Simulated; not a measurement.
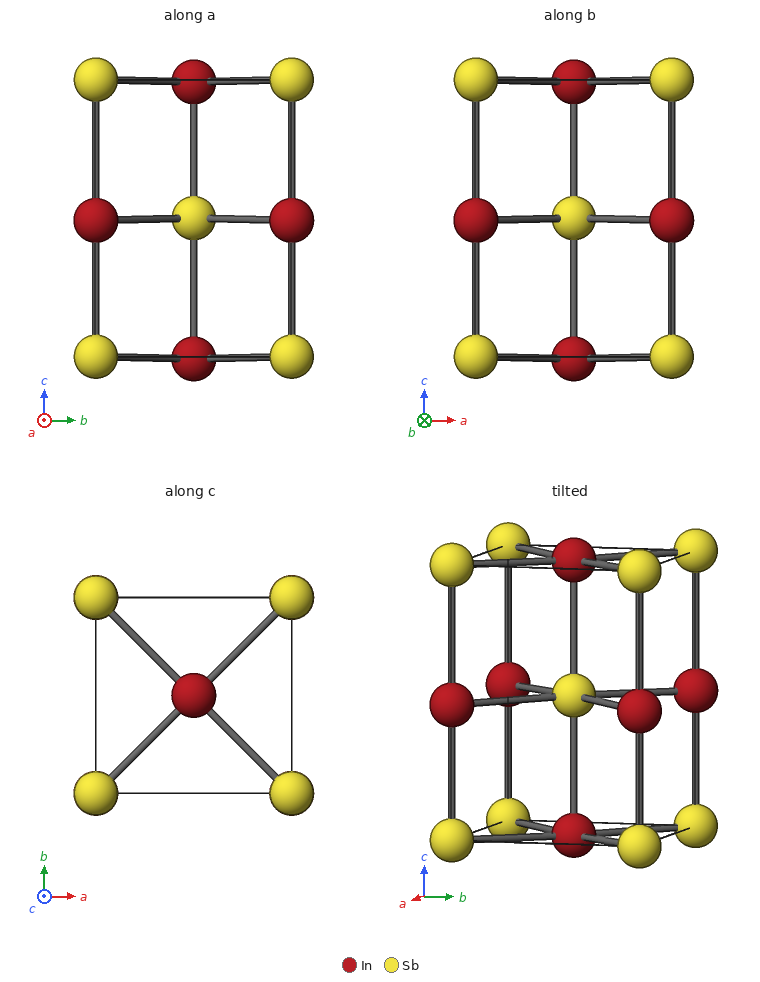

The figure gives a ball-and-stick picture of the atoms, viewed along the a axis, along the b axis, along the c axis and slightly off an axis. The parallelepiped is the conventional unit cell.

Lattice parameters: a = 4.349 Å, b = 4.349 Å, c = 6.150 Å, α = 90.00°, β = 90.00°, γ = 90.00°.

**Convert the drawing into a table of Wyckoff sites, with free fractional coordinates to two decimals.**

Space group I4mm (No. 107).
```csv
atom,site,x,y,z
In,2a,0.00,0.00,0.49
Sb,2a,0.00,0.00,0.00
```

The structure comes from a structure type filled with these elements by a generator (whether the compound takes this form wasn't checked). The cell was then strained or its atoms displaced on purpose. It was run through an electronic-structure code as a DFT input.

The run behind this (2 atoms in its input) took 23 s (wall time) on one thread (processor not recorded). The program was a development build.
